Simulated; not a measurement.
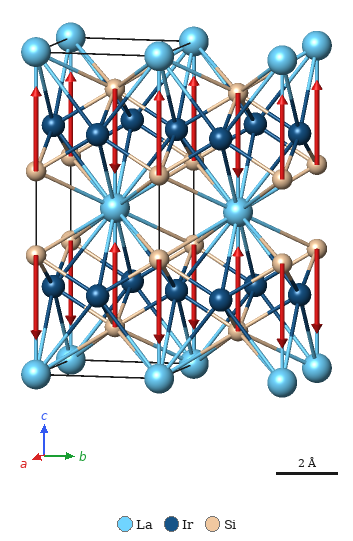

This is a relaxation of solid LaSi$_{2}$Ir$_{2}$ (built on the ThCr2Si2 type). The starting structure is drawn; red arrows show the displacements (the part carried along by the change of the cell is left out), 100 times their true length.

The picture is a ball-and-stick view of the conventional cell (2 times the calculation's cell), repeated 1 × 2 × 1 with one cell outlined, seen slightly off an axis. Lengths and directions refer to the drawn axes.

Case: volume × 1.070.

Computed with DFT PBE, scalar-relativistic, plane waves, PAW. Set-up: plane-wave cutoff 420 eV; k-point mesh 10 × 10 × 10; occupations gaussian; smearing width 0.05 eV; no spin polarisation; cell relaxed at fixed volume; force threshold 0.01 eV/Å; at most 40 steps.

### What happened in the run?

The largest moves relative to the cell, 0.028 Å, are those of Si atoms. La and Ir stay in place. The drawn cell changes at constant volume: a = b 4.216 → 4.198 Å (−0.4 %), c 10.705 → 10.798 Å (+0.9 %). Near-neighbour distances that change, for instance: Ir–Si 2.464 → 2.448 Å, Ir–La 3.407 → 3.419 Å, La–Si 3.952 → 3.959 Å, La–Si 3.293 → 3.299 Å. The space group stays I4/mmm (No. 139). Over 3 accepted moves (4 points after the start) the energy falls by 1.9 meV per atom. Largest force component: 0.27 eV/Å at the start, 0.0018 eV/Å at the end. Pressure: −8.89 GPa at the start and −7.74 GPa at the end. At 1 point the geometry stayed and the basis and grid were re-selected for the new cell (energy shift of less than 0.05 meV per atom at most each time).

Cost: a run of the PBE fixed-volume relaxation behind this (5 atoms in its input) took 59 s of wall time on 4 threads of AMD EPYC (Zen 3), with a peak memory of 0.64 GiB. The command was `dft run input.yaml --threads 4 --pin off --max-ram 8192MiB --backend cpu --events-out ev --progress --plain --runs-dir out`. The host was shared with other jobs. The program was a development build.
